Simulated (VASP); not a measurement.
# Cl2 on the (1 1 0) face of ZnSe

Wanted: the adsorption energy and geometry of Cl2 on the (1 1 0) face of ZnSe. The molecule starts over a hollow site, upright. The start is a cell from a database of measured crystal structures.

Method: PBEsol; plane waves and PAW (Zn, Se), in the first sound run; inputs show where later runs differ, in VASP 6.6.1.

## Step 1: The starting structure

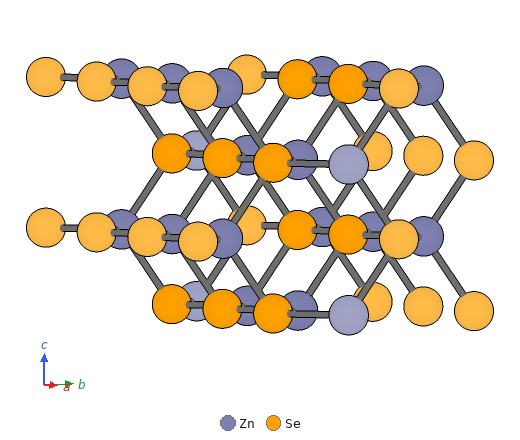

Start, viewed from the side, with the c axis up; zinc blue, selenium orange. Some periodic images of atoms are drawn too.

The cell holds 16 atoms: 8 Zn and 8 Se. Cell: a = 8.015 Å, b = 5.668 Å, c = 26.009 Å, α = 90.0°, β = 90.0°, γ = 90.0°. It derives from ZnSe. the (1 1 0) slab of ZnSe, cut from the database cell. Vacuum lies along c.

## Step 2: Surface relaxation

The free atoms relax, while those held by selective dynamics keep their cut positions.

Contents of INCAR:

```
SYSTEM = ZnSe
PREC = Normal
ENCUT = 300
EDIFF = 1E-05
NELM = 120
ISMEAR = 0
SIGMA = 0.05
LREAL = Auto
ALGO = Fast
GGA = PS
NBANDS = 89
LORBIT = 11
LWAVE = .FALSE.
LCHARG = .FALSE.
NCORE = 4
IBRION = 2
NSW = 40
ISIF = 2
EDIFFG = -0.03
POTIM = 0.4
MAXMIX = 40
IDIPOL = 3
LDIPOL = .TRUE.
DIPOL = 0.5 0.5 0.447
```

Contents of POSCAR:

```
ZnSe
1.0
    8.0151967861      0.0000000000      0.0000000000
    0.0000000000      5.6676000000      0.0000000000
    0.0000000000      0.0000000000     26.0094975896
Zn Se
8 8
Selective dynamics
Direct
    0.2500000000      0.5000000000      0.3310329200  F F F
    0.7500000000      0.5000000000      0.3310329200  F F F
    0.5000000000      0.0000000000      0.4080739800  F F F
    0.0000000000      0.0000000000      0.4080739800  F F F
    0.7500000000      0.5000000000      0.4851150400  T T T
    0.2500000000      0.5000000000      0.4851150400  T T T
    0.0000000000      0.0000000000      0.5621560900  T T T
    0.5000000000      0.0000000000      0.5621560900  T T T
    0.5000000000      0.2500000000      0.3310329200  F F F
    0.0000000000      0.2500000000      0.3310329200  F F F
    0.7500000000      0.7500000000      0.4080739800  F F F
    0.2500000000      0.7500000000      0.4080739800  F F F
    0.0000000000      0.2500000000      0.4851150400  T T T
    0.5000000000      0.2500000000      0.4851150400  T T T
    0.2500000000      0.7500000000      0.5621560900  T T T
    0.7500000000      0.7500000000      0.5621560900  T T T
```

Contents of KPOINTS:

```
Automatic mesh
0
Gamma
2 3 1
0 0 0
```

Potentials, in the order of the species: Zn and Se (PBE family, release 64).

Started as:

```bash
mpirun -np 4 vasp_std
```

The log of the run:

```text
[banner, memory and clock lines left out]
running    4 mpi-ranks, on    1 nodes
 distrk:  each k-point on    4 cores,    1 groups
 distr:  one band on    4 cores,    1 groups

 POSCAR found type information on POSCAR ZnSe
 POSCAR found :  2 types and      16 ions
|                                                                             |
|               ----> ADVICE to this user running VASP <----                  |
|                                                                             |
|     You enforced a specific xc type in the INCAR file but a different       |
|     [... a line on the potential file left out ...]
|     I HOPE YOU KNOW WHAT YOU ARE DOING!                                     |
|                                                                             |

 LDA part: xc-table for (Slater+PW92), standard interpolation
 POSCAR, INCAR and KPOINTS ok, starting setup
 FFT: planning ... GRIDC
 FFT: planning ... GRID_SOFT
 FFT: planning ... GRID
 WAVECAR not read
 entering main loop
       N       E                     dE             d eps       ncg     rms          rms(c)
DAV:   1     0.730284133837E+03    0.73028E+03   -0.44348E+04   880   0.891E+02
DAV:   2     0.342718289487E+02   -0.69601E+03   -0.67770E+03   828   0.246E+02
DAV:   3    -0.498228821903E+02   -0.84095E+02   -0.83325E+02   807   0.851E+01
DAV:   4    -0.533387949260E+02   -0.35159E+01   -0.35070E+01   832   0.161E+01
DAV:   5    -0.534287983369E+02   -0.90003E-01   -0.89952E-01   816   0.244E+00    0.129E+01
RMM:   6    -0.499970215825E+02    0.34318E+01   -0.91684E+00   712   0.121E+01    0.101E+01
RMM:   7    -0.496343347983E+02    0.36269E+00   -0.28141E+00   712   0.563E+00    0.345E+00
RMM:   8    -0.496487166072E+02   -0.14382E-01   -0.58782E-01   718   0.224E+00    0.148E+00
RMM:   9    -0.496349988042E+02    0.13718E-01   -0.12288E-01   712   0.162E+00    0.663E-01
RMM:  10    -0.496356916159E+02   -0.69281E-03   -0.26265E-02   715   0.735E-01    0.191E-01
RMM:  11    -0.496389615579E+02   -0.32699E-02   -0.69013E-03   712   0.249E-01    0.164E-01
RMM:  12    -0.496388996691E+02    0.61889E-04   -0.20009E-03   722   0.177E-01    0.430E-02
RMM:  13    -0.496391462174E+02   -0.24655E-03   -0.64790E-04   721   0.643E-02    0.244E-02
RMM:  14    -0.496395457567E+02   -0.39954E-03   -0.16755E-04   703   0.396E-02    0.313E-02
RMM:  15    -0.496396235034E+02   -0.77747E-04   -0.38972E-05   485   0.174E-02    0.106E-02
RMM:  16    -0.496399978166E+02   -0.37431E-03   -0.77293E-05   536   0.160E-02    0.854E-03
RMM:  17    -0.496400669570E+02   -0.69140E-04   -0.68817E-06   426   0.809E-03    0.795E-03
RMM:  18    -0.496401900313E+02   -0.12307E-03   -0.12251E-05   445   0.108E-02    0.361E-03
RMM:  19    -0.496402140829E+02   -0.24052E-04   -0.26966E-06   424   0.561E-03    0.393E-03
RMM:  20    -0.496402258245E+02   -0.11742E-04   -0.53257E-07   186   0.211E-03    0.163E-03
RMM:  21    -0.496402348562E+02   -0.90317E-05   -0.53054E-07   212   0.229E-03
   1 F= -.49640235E+02 E0= -.49640235E+02  d E =-.496402E+02
 curvature:   0.00 expect dE= 0.000E+00 dE for cont linesearch  0.000E+00
 trial: gam= 0.00000 g(F)=  0.267E+00 g(S)=  0.000E+00 ort = 0.000E+00 (trialstep = 0.100E+01)
 search vector abs. value=  0.267E+00
 bond charge predicted
       N       E                     dE             d eps       ncg     rms          rms(c)
DAV:   1    -0.498425627450E+02   -0.20234E+00   -0.37528E+01   768   0.197E+01    0.940E-01
RMM:   2    -0.498716137805E+02   -0.29051E-01   -0.33484E-01   712   0.236E+00    0.514E-01
RMM:   3    -0.498718129459E+02   -0.19917E-03   -0.51706E-02   713   0.851E-01    0.321E-01
RMM:   4    -0.498747922003E+02   -0.29793E-02   -0.87107E-03   714   0.352E-01    0.252E-01
RMM:   5    -0.498758008177E+02   -0.10086E-02   -0.61168E-03   712   0.244E-01    0.202E-01
RMM:   6    -0.498756637207E+02    0.13710E-03   -0.21619E-03   712   0.133E-01    0.489E-02
RMM:   7    -0.498757751521E+02   -0.11143E-03   -0.48844E-04   695   0.563E-02    0.166E-02
RMM:   8    -0.498759086104E+02   -0.13346E-03   -0.12920E-04   612   0.309E-02    0.109E-02
RMM:   9    -0.498759343878E+02   -0.25777E-04   -0.29148E-05   495   0.142E-02    0.707E-03
RMM:  10    -0.498759516319E+02   -0.17244E-04   -0.60780E-06   427   0.691E-03    0.273E-03
RMM:  11    -0.498759600197E+02   -0.83878E-05   -0.21521E-06   373   0.397E-03
   2 F= -.49875960E+02 E0= -.49875960E+02  d E =-.235725E+00
[... from here on, the cycles between the ionic steps are left out ...]
   3 F= -.50239602E+02 E0= -.50239602E+02  d E =-.599367E+00
   4 F= -.50259293E+02 E0= -.50259293E+02  d E =-.619058E+00
   5 F= -.50409971E+02 E0= -.50409971E+02  d E =-.150679E+00
   6 F= -.50565751E+02 E0= -.50565751E+02  d E =-.306459E+00
   7 F= -.50569804E+02 E0= -.50569804E+02  d E =-.310511E+00
   8 F= -.50570025E+02 E0= -.50570025E+02  d E =-.310732E+00
   9 F= -.50590136E+02 E0= -.50590136E+02  d E =-.201115E-01
  10 F= -.50590144E+02 E0= -.50590144E+02  d E =-.201190E-01
  11 F= -.50602899E+02 E0= -.50602899E+02  d E =-.127550E-01
  12 F= -.50605336E+02 E0= -.50605336E+02  d E =-.151923E-01
  13 F= -.50605688E+02 E0= -.50605688E+02  d E =-.155436E-01
  14 F= -.50613964E+02 E0= -.50613964E+02  d E =-.827655E-02
  15 F= -.50618755E+02 E0= -.50618755E+02  d E =-.130679E-01
  16 F= -.50616826E+02 E0= -.50616826E+02  d E =-.111380E-01
  17 F= -.50619709E+02 E0= -.50619709E+02  d E =-.140216E-01
  18 F= -.50624310E+02 E0= -.50624310E+02  d E =-.460103E-02
  19 F= -.50624405E+02 E0= -.50624405E+02  d E =-.469635E-02
  20 F= -.50627853E+02 E0= -.50627853E+02  d E =-.344731E-02
  21 F= -.50629160E+02 E0= -.50629160E+02  d E =-.475432E-02
  22 F= -.50629091E+02 E0= -.50629091E+02  d E =-.468569E-02
  23 F= -.50629525E+02 E0= -.50629525E+02  d E =-.511920E-02
  24 F= -.50629576E+02 E0= -.50629576E+02  d E =-.517077E-02
  25 F= -.50629598E+02 E0= -.50629598E+02  d E =-.519287E-02
  26 F= -.50630608E+02 E0= -.50630608E+02  d E =-.100995E-02
  27 F= -.50630630E+02 E0= -.50630630E+02  d E =-.103157E-02
  28 F= -.50631420E+02 E0= -.50631420E+02  d E =-.790518E-03
  29 F= -.50631457E+02 E0= -.50631457E+02  d E =-.827167E-03
  30 F= -.50632042E+02 E0= -.50632042E+02  d E =-.585022E-03
  31 F= -.50633109E+02 E0= -.50633109E+02  d E =-.165230E-02
  32 F= -.50633402E+02 E0= -.50633402E+02  d E =-.292520E-03
 trial-energy change:   -0.000293  1 .order   -0.000093   -0.000750    0.000564
 step:   2.4360(harm=  1.8677)  dis= 0.00304  next Energy=   -50.633471 (dE=-0.361E-03)
 bond charge predicted
       N       E                     dE             d eps       ncg     rms          rms(c)
DAV:   1    -0.506334720348E+02   -0.73895E-04   -0.14006E-02   776   0.385E-01    0.198E-01
RMM:   2    -0.506334589443E+02    0.13091E-04   -0.31363E-04   679   0.543E-02    0.187E-01
RMM:   3    -0.506334390566E+02    0.19888E-04   -0.41645E-05   520   0.196E-02    0.181E-01
RMM:   4    -0.506334207420E+02    0.18315E-04   -0.10139E-05   413   0.895E-03    0.177E-01
RMM:   5    -0.506334196572E+02    0.10848E-05   -0.19355E-06   308   0.453E-03
  33 F= -.50633420E+02 E0= -.50633420E+02  d E =-.310277E-03
 curvature:  -0.95 expect dE=-0.602E-04 dE for cont linesearch -0.107E-04
 trial: gam= 0.00000 g(F)=  0.636E-04 g(S)=  0.000E+00 ort =-0.561E-04 (trialstep = 0.311E+01)
 search vector abs. value=  0.636E-04
 reached required accuracy - stopping structural energy minimisation
```

The job ended after 3.3 min (4 MPI ranks of Intel Xeon 6975P-C (Granite Rapids), shared host; peak memory 0.77 GiB).

The logs omit lines about the potential files and the build; timing stands in the text.

From OUTCAR (step 2):

```text
ion  position               nearest neighbor table
   1  0.250  0.500  0.331-   9 2.45  10 2.45  12 2.45
   2  0.750  0.500  0.331-   9 2.45  10 2.45  11 2.45
   3  0.500  0.000  0.408-  11 2.45  12 2.45   9 2.45  14 2.45
   4  0.000  0.000  0.408-  11 2.45  12 2.45  10 2.45  13 2.45
   5  0.750  0.500  0.485-  16 2.45  14 2.45  13 2.45  11 2.45
   6  0.250  0.500  0.485-  15 2.45  14 2.45  13 2.45  12 2.45
   7  0.000  0.000  0.562-  13 2.45  15 2.45  16 2.45
   8  0.500  0.000  0.562-  14 2.45  15 2.45  16 2.45
   9  0.500  0.250  0.331-   1 2.45   2 2.45   3 2.45
  10  0.000  0.250  0.331-   1 2.45   2 2.45   4 2.45
  11  0.750  0.750  0.408-   3 2.45   4 2.45   2 2.45   5 2.45
  12  0.250  0.750  0.408-   3 2.45   4 2.45   1 2.45   6 2.45
  13  0.000  0.250  0.485-   7 2.45   6 2.45   5 2.45   4 2.45
  14  0.500  0.250  0.485-   8 2.45   6 2.45   5 2.45   3 2.45
  15  0.250  0.750  0.562-   6 2.45   7 2.45   8 2.45
  16  0.750  0.750  0.562-   5 2.45   7 2.45   8 2.45

  LATTYP: Found a simple orthorhombic cell.
 ALAT       =     5.6676000000
 B/A-ratio  =     1.4142135624
 C/A-ratio  =     4.5891554784

 Subroutine GETGRP returns: Found  4 space group operations
 (whereof  2 operations were pure point group operations)

The static configuration has the point symmetry C_1h.
 The point group associated with its full space group is C_2v.

 Found      4 irreducible k-points:

   k-points           NKPTS =      4   k-points in BZ     NKDIM =      4   number of bands    NBANDS=     89

   dimension x,y,z NGX =    36 NGY =   24 NGZ =  112
   dimension x,y,z NGXF=    72 NGYF=   48 NGZF=  224

   ENCUT  =  300.0 eV  22.05 Ry    4.70 a.u.  11.32  8.00 36.73*2*pi/ulx,y,z

   NELECT =     144.0000    total number of electrons

 k-points in reciprocal lattice and weights: Automatic mesh
   0.00000000  0.00000000  0.00000000       0.167
   0.50000000  0.00000000  0.00000000       0.167
   0.00000000  0.33333333  0.00000000       0.333
   0.50000000  0.33333333  0.00000000       0.333

 dipolmoment           0.000000      0.000000      0.087089 electrons x Angstroem

 average (electrostatic) potential at core
       1 -41.7997       2 -41.7997       3 -41.6552       4 -41.6552       5 -41.7506
       6 -41.7506       7 -41.8191       8 -41.8191       9 -60.1529      10 -60.1529
      11 -60.7680      12 -60.7680      13 -60.7775      14 -60.7775      15 -60.4067
      16 -60.4067

 E-fermi :  -3.0392

 k-point     1 :       0.0000    0.0000    0.0000
  band No.  band energies     occupation
    ...
     68      -3.9561      2.00000
     69      -3.7601      2.00000
     70      -3.6591      2.00000
     71      -3.5706      2.00000
     72      -3.3204      2.00000
     73      -1.9438      0.00000
     74      -0.9491      0.00000
     75      -0.7459      0.00000
     76      -0.6376      0.00000
     77      -0.1902      0.00000
    ...

 k-point     2 :       0.5000    0.0000    0.0000
  band No.  band energies     occupation
    ...
     68      -4.5413      2.00000
     69      -4.1416      2.00000
     70      -4.1416      2.00000
     71      -3.6812      2.00000
     72      -3.6812      2.00000
     73      -1.1183      0.00000
     74      -1.1183      0.00000
     75       0.0434      0.00000
     76       0.0434      0.00000
     77       0.3158      0.00000
    ...

 k-point     3 :       0.0000    0.3333    0.0000
  band No.  band energies     occupation
    ...
     68      -4.0002      2.00000
     69      -3.9777      2.00000
     70      -3.7662      2.00000
     71      -3.7313      2.00000
     72      -3.5815      2.00000
     73      -1.3010      0.00000
     74      -1.1881      0.00000
     75      -0.4852      0.00000
     76      -0.2625      0.00000
     77      -0.1995      0.00000
    ...

  Total       -3.6209069     -3.0790219     -0.3052060      0.0000000      2.0959895      0.0000000
  in kB       -4.9100124     -4.1752071     -0.4138646      0.0000000      2.8421981      0.0000000
  external PRESSURE =      -3.1663614 kB  Pullay stress =       0.0000000 kB

  energy-cutoff  :      300.00
  volume of cell :     1181.53
      direct lattice vectors                 reciprocal lattice vectors
     8.015196786  0.000000000  0.000000000     0.124763000  0.000000000  0.000000000
     0.000000000  5.667600000  0.000000000     0.000000000  0.176441527  0.000000000
     0.000000000  0.000000000 26.009497590     0.000000000  0.000000000  0.038447494

 POSITION                                       TOTAL-FORCE (eV/Angst)
 -----------------------------------------------------------------------------------
      2.00380      2.83380      8.61000         0.000000     -1.069940      1.109382
      6.01140      2.83380      8.61000        -0.000000     -1.069940      1.109382
      4.00760      0.00000     10.61380        -0.000000      0.253123     -0.103242
      0.00000      0.00000     10.61380        -0.000000      0.253123     -0.103242
      6.01140      2.83996     12.68005        -0.000000      0.011536      0.000546
      2.00380      2.83996     12.68005        -0.000000      0.011536      0.000546
      0.00000      5.26105     14.10134         0.000000     -0.013751      0.016360
      4.00760      5.26105     14.10134         0.000000     -0.013751      0.016360
      4.00760      1.41690      8.61000        -0.000000      0.543459     -0.809309
      0.00000      1.41690      8.61000        -0.000000      0.543459     -0.809309
      6.01140      4.25070     10.61380        -0.000000      0.263649     -0.208879
      2.00380      4.25070     10.61380        -0.000000      0.263649     -0.208879
      0.00000      1.44141     12.60242        -0.000000      0.013952     -0.005804
      4.00760      1.44141     12.60242         0.000000      0.013952     -0.005804
      2.00380      4.13962     14.73179        -0.000000     -0.002028      0.000947
      6.01140      4.13962     14.73179        -0.000000     -0.002028      0.000947
 -----------------------------------------------------------------------------------
    total drift:                                0.000000      0.023545     -0.081482

  FREE ENERGIE OF THE ION-ELECTRON SYSTEM (eV)
  ---------------------------------------------------
  free  energy   TOTEN  =       -50.6334196572 eV

  energy  without entropy=      -50.6334196572  energy(sigma->0) =      -50.63341966

 reached required accuracy - stopping structural energy minimisation

 vacuum level on the upper side and lower side of the slab         2.179         1.828

 total charge
# of ion       s       p       d       tot
------------------------------------------
    1        0.558   0.348   9.771  10.678
    2        0.558   0.348   9.771  10.678
    3        0.538   0.451   9.774  10.764
    4        0.538   0.451   9.774  10.764
    5        0.538   0.453   9.776  10.767
    6        0.538   0.453   9.776  10.767
    7        0.581   0.419   9.769  10.770
    8        0.581   0.419   9.769  10.770
    9        1.448   2.361   0.022   3.830
   10        1.448   2.361   0.022   3.830
   11        1.442   2.391   0.030   3.864
   12        1.442   2.391   0.030   3.864
   13        1.438   2.421   0.033   3.892
   14        1.438   2.421   0.033   3.892
   15        1.455   2.373   0.028   3.856
   16        1.455   2.373   0.028   3.856
--------------------------------------------------
tot         15.996  22.436  78.407 116.839

[... 1 further part left out ...]
```

The gap is read on the k-mesh alone, so it is an upper bound where the band edges lie off the mesh. The PAW data sets were made with PBE, which is usual practice but a small mismatch for other functionals. The run keeps the 2 symmetry operations of its start, so it cannot find a distortion of lower symmetry.

The steps of the relaxation (22 of 33):

```csv
step,energy less that of the first step (eV),largest force (eV/Å)
1,0.0000,1.5078
3,-0.5994,0.5872
4,-0.6191,0.6867
6,-0.9255,0.3365
7,-0.9296,0.2899
9,-0.9499,0.1961
10,-0.9499,0.1919
12,-0.9651,0.1565
13,-0.9655,0.1829
15,-0.9785,0.1191
16,-0.9766,0.2607
18,-0.9841,0.0993
19,-0.9842,0.1023
21,-0.9889,0.0590
22,-0.9889,0.0910
24,-0.9893,0.0737
25,-0.9894,0.0699
27,-0.9904,0.0609
28,-0.9912,0.0409
30,-0.9918,0.0506
31,-0.9929,0.0319
33,-0.9932,0.0214
```

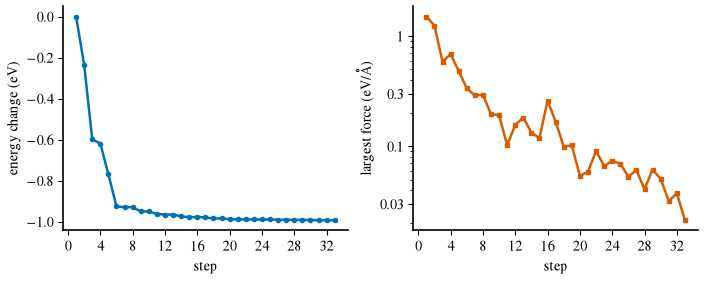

Energy and largest force along the relaxation.

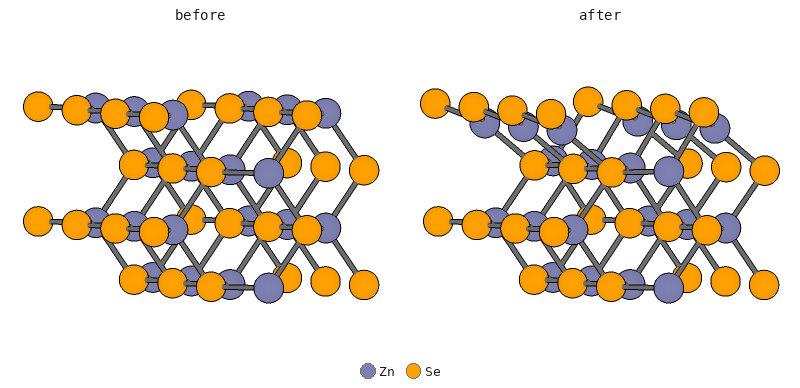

The structure before and after the relaxation, drawn at the same scale.

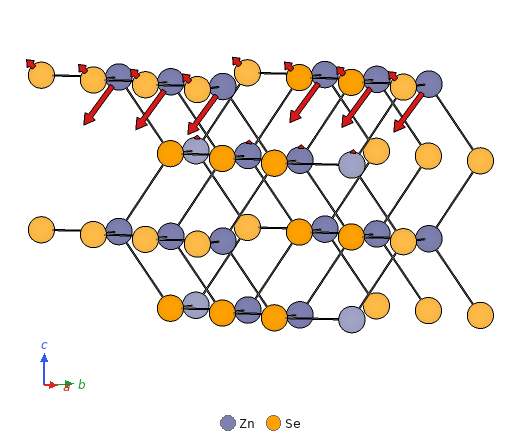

Displacements in the relaxation, exaggerated; the longest in the cell stands for 0.66 Å. Some periodic images of atoms are drawn too.

The atoms that moved most (Å):

| atom | dx | dy | dz | length |
| --- | --- | --- | --- | --- |
| Zn7 | 0.000 | -0.407 | -0.520 | 0.660 |
| Zn8 | 0.000 | -0.407 | -0.520 | 0.660 |
| Se16 | 0.000 | -0.111 | 0.110 | 0.157 |
| Se15 | 0.000 | -0.111 | 0.110 | 0.157 |
| Zn5 | 0.000 | 0.006 | 0.062 | 0.063 |
| Zn6 | 0.000 | 0.006 | 0.062 | 0.063 |
| Se14 | 0.000 | 0.025 | -0.015 | 0.029 |
| Se13 | 0.000 | 0.025 | -0.015 | 0.029 |

Final coordinates:

```xyz
16
Lattice="8.0152 0.0000 0.0000 0.0000 5.6676 0.0000 0.0000 0.0000 26.0095" Properties=species:S:1:pos:R:3
Zn    2.0038    2.8338    8.6100
Zn    6.0114    2.8338    8.6100
Zn    4.0076    0.0000   10.6138
Zn    0.0000    0.0000   10.6138
Zn    6.0114    2.8400   12.6801
Zn    2.0038    2.8400   12.6801
Zn    0.0000   -0.4066   14.1013
Zn    4.0076   -0.4066   14.1013
Se    4.0076    1.4169    8.6100
Se    0.0000    1.4169    8.6100
Se    6.0114    4.2507   10.6138
Se    2.0038    4.2507   10.6138
Se    0.0000    1.4414   12.6024
Se    4.0076    1.4414   12.6024
Se    2.0038    4.1396   14.7318
Se    6.0114    4.1396   14.7318
```

A gap read on the k-mesh alone can miss the band edges.

This step gave:

- electronic cycles: 259
- electrons: 144
- free energy (TOTEN): -50.6334 eV
- Fermi energy: -3.039 eV
- metallic: no
- dipole moment: 0, 0, 0.08709 e·Å
- gap on the k-mesh: 1.377 eV
- least direct gap on the k-mesh: 1.377 eV

The run ended after 33 ionic steps, 0.993 eV below its first step, once the forces on the free atoms met EDIFFG = -0.03.

VASP counts the dipole in electrons times Å, so a positive number points the physical dipole along −c.

[end of part 1 of 6]

[Lines on the potential files, build, host, timing and source positions are cut from VASP's logs without a mark.]

[Logs are printed without paths, hosts, clocks, repeated set-up lines and the standing remarks that a program may print on its own settings, such as how far it seeks lower states.]

[Hosts, paths, dates, database ids (printed as entryN), source tags and the programs' standing remarks are cut or masked in the printed files.]

[Runs that stopped without an error message from VASP are left out.]

[In band tables of VASP the shares of atoms and orbitals are scaled to a sum of 1 inside the atoms' spheres.]
